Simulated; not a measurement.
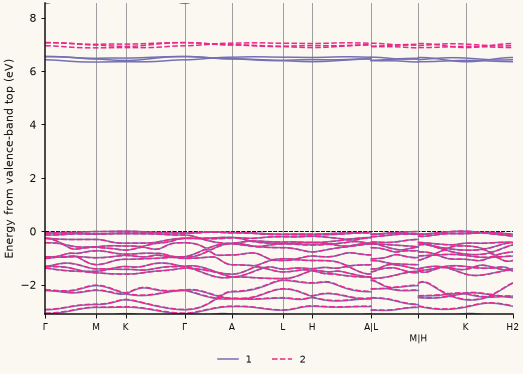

Band structures of LiTaF6, space group P312 (No. 149), 8 atoms in the cell, by two methods on the same cell. Each is counted from its own valence-band top.

> Which curve is which? The methods: r2SCAN, PBE.

1 is PBE; 2 is r2SCAN. PBE gives a gap of 6.34 eV along the path and r2SCAN gives a gap of 6.87 eV along the path.

Settings. PBE: DFT PBE, scalar-relativistic, plane waves, PAW, no spin polarisation, 6×6×6 k mesh, 420 eV cutoff. r2SCAN: DFT r2SCAN, scalar-relativistic, plane waves, PAW, no spin polarisation, 6×6×6 k mesh, 500 eV cutoff, Gaussian smearing of 0.02 eV.

The structure is an invented one, so it need not be a known or stable phase. Spin-orbit coupling is left out, which matters for Ta.

Wall times with 8 atoms in the input: PBE single point, 40 s; r2SCAN single point, 60 s. They ran on 4 threads of Arm Neoverse V2. The times give a sense of scale, and aren't a controlled comparison. The hosts were shared, and the program was a development build.
